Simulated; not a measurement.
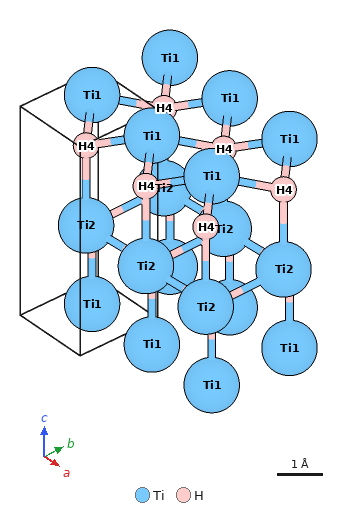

Solid TiH (built on the wurtzite_186 type), before the relaxation. Style: ball-and-stick. Shown: the cell of the calculation, repeated 3 × 2 × 1 with one cell outlined, slightly off an axis.

Case: wurtzite type (P6_3mc, No. 186).

Level of theory: DFT PBE, scalar-relativistic, plane waves, PAW.

The input:
```yaml
crystal:
  lattice:
    - [3.1086370424, 0.0, 0.0]
    - [-1.5543185212, 2.6921586499, 0.0]
    - [0.0, 0.0, 4.9783750213]
  atoms:
    - { symbol: Ti, position: [0.3333333333, 0.6666666667, 0.0] }
    - { symbol: Ti, position: [0.6666666667, 0.3333333333, 0.5] }
    - { symbol: H, position: [0.3333333333, 0.6666666667, 0.3821] }
    - { symbol: H, position: [0.6666666667, 0.3333333333, 0.8821] }
basis:
  ecutwfc: 420
kpoints:
  mp_grid: { grid: [18, 18, 10] }
hamiltonian:
  xc: pbe
scf:
  occupations: { method: gaussian, width: 0.1 }
output:
  forces: true
  stress: true
  eigenvalues: true
  write_density: true
  write_potential: true
  elf: true
  volumetric_format: npy
relax:
  adjacent_minimum: "off"
  f_tol: 0.01
  max_steps: 80
  cell: { stress_tol: 0.05 }
```

Run as
```bash
dft run input.yaml --threads 1 --pin off --max-ram 2560MiB --backend cpu --events-out ev --progress --plain --runs-dir out
```

Question: What does the optimiser find from here?

Answer: The largest moves relative to the cell, 0.040 Å, are those of Ti1, Ti2, H3 and H4. H4 goes along −c. By element the largest moves are H 0.040 Å, Ti 0.040 Å. The drawn cell changes as follows: a = b 3.109 → 3.032 Å (−2.5 %), c 4.978 → 5.105 Å (+2.5 %); the volume changes by −2.4 %. Near-neighbour distances that change, for instance: Ti1–Ti1 3.109 → 3.032 Å, Ti1–H3 1.902 → 1.871 Å, Ti1–Ti2 3.069 → 3.095 Å, Ti1–H4 1.888 → 1.879 Å. Among the angles between lasting bonds that change: H4–Ti1–H4 110.8° → 107.6°, Ti2–H3–Ti2 110.8° → 107.6°, H3–Ti1–H4 108.1° → 111.3°. The space group stays P6_3mc (No. 186). After 4 accepted moves (5 points after the start) the energy has fallen by 9.4 meV per atom. Largest force component: 0.088 eV/Å at the start, 0.00011 eV/Å at the end. Pressure: −2.86 GPa at the start and 0.00 GPa at the end. At 1 point the geometry stayed and the basis and grid were re-selected for the new cell (energy shift of 0.1 meV per atom at most each time). The run took 3.8 min on 1 thread of Intel(R) Xeon(R) Processor @ 2.50GHz (Skylake/Cascade Lake), with other jobs on the host, peak memory 0.5 GiB.

The structure at the end:

```
Ti H
1.0
     3.03226    0.00000    0.00000
    -1.51613    2.62601    0.00000
     0.00000    0.00000    5.10480
Ti H
2 2
Direct
  0.33333 0.66667 0.00784
  0.66667 0.33333 0.50784
  0.33333 0.66667 0.37426
  0.66667 0.33333 0.87426
```

The end point in the same view:

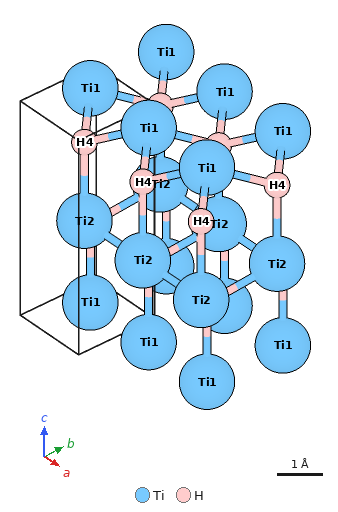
